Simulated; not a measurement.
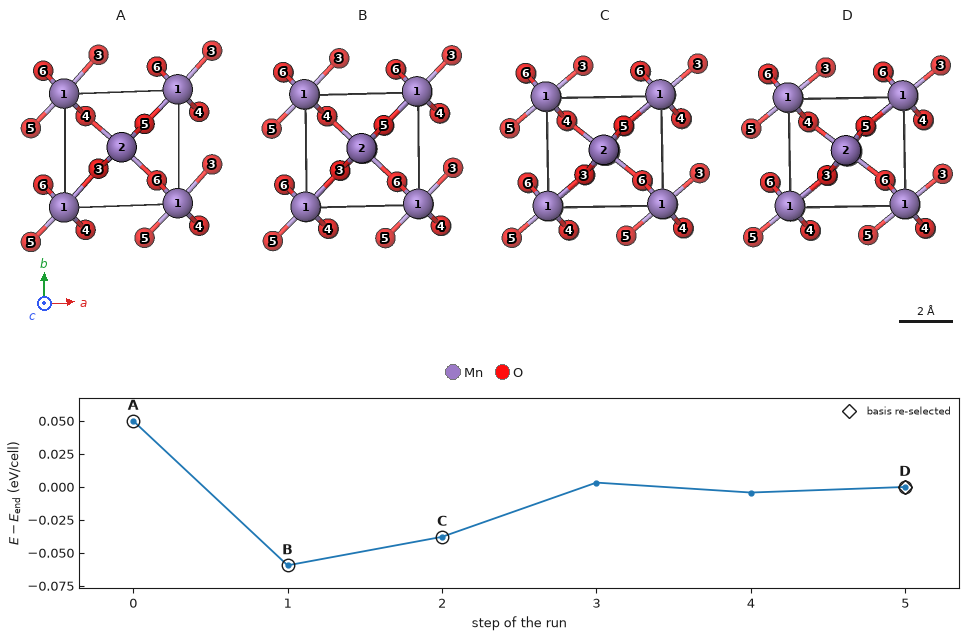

Frames of a relaxation of a crystal of MnO2 (a generated structure, set up in P1), marked on the history of the run. A ball-and-stick model of the cell of the calculation, seen along the c axis.

The start is a distorted structure.

Computed with DFT, PAW plane waves, r2SCAN. (plane-wave cutoff 500 eV; k-point mesh 4 × 4 × 6; occupations fermi dirac; smearing width 0.0101 eV; mesh shifted by (0, 0.5, 0); collinear spin; cell and atoms relaxed; at most 60 steps)

### Describe the path.

The atom that moves furthest relative to the cell is O3 (0.23 Å along [2 −3 0]). By element the largest moves are O 0.23 Å, Mn 0.07 Å. Cell: a 4.346 → 4.392 Å (+1.1 %), b 4.350 → 4.144 Å (−4.7 %), c 2.890 → 2.801 Å (−3.1 %), α 91.0° → 90.0°, β 88.9° → 90.0°, γ 87.9° → 90.0°. Volume −6.6 %. Some distances before and after: Mn1–O3 1.981 → 1.841 Å, Mn1–O6 1.954 → 1.842 Å, Mn1–O4 1.914 → 1.842 Å, Mn1–O6 (another image) 1.781 → 1.842 Å. Bond angles that change, for instance: Mn1–O5–Mn2 135.7° → 129.3°, O3–Mn1–O5 174.2° → 180.0°, O3–Mn2–O4 83.9° → 89.6°. The space group (tolerance 0.01 Å) goes from P1 (No. 1) to Pnnm (No. 58). Over 4 accepted moves (5 points after the start) the energy falls by 50.1 meV per cell of the calculation. With the target pressure of 20 GPa, the enthalpy E + pV changes by −0.499 eV per cell of the calculation. Largest force component: 1.5 eV/Å at the start, 0.001 eV/Å at the end. The pressure goes from 3.22 to 20.04 GPa. At 1 point the geometry stayed and the basis and grid were re-selected for the new cell (energy shift of 4.2 meV per cell of the calculation at most each time). The run took roughly 7 core-minutes on a shared host. Energy changes below include the shifts from bases selected anew. From step 0 to 1: O3 moves most (0.06 Å), volume −3.6 %, energy −0.109 eV per cell of the calculation. From step 1 to 2: O3 moves most (0.15 Å), volume −2.5 %, energy +21.6 meV per cell of the calculation. From step 2 to 5: O atoms move most (0.02 Å), volume −0.6 %, energy +37.8 meV per cell of the calculation.

| step | E − E(0), meV/atom | largest force component, eV/Å | pressure, GPa | volume, Å³/atom | note |
| --- | --- | --- | --- | --- | --- |
| 0 | 0.00 | 1.4716 | 3.22 | 9.096 |  |
| 1 | -18.25 | 1.2485 | 12.94 | 8.769 |  |
| 2 | -14.65 | 0.0292 | 18.90 | 8.546 |  |
| 3 | -7.80 | 0.0114 | 20.14 | 8.487 |  |
| 4 | -9.05 | 0.0007 | 20.01 | 8.497 |  |
| 5 | -8.35 | 0.0010 | 20.04 | 8.497 | same geometry, new basis |
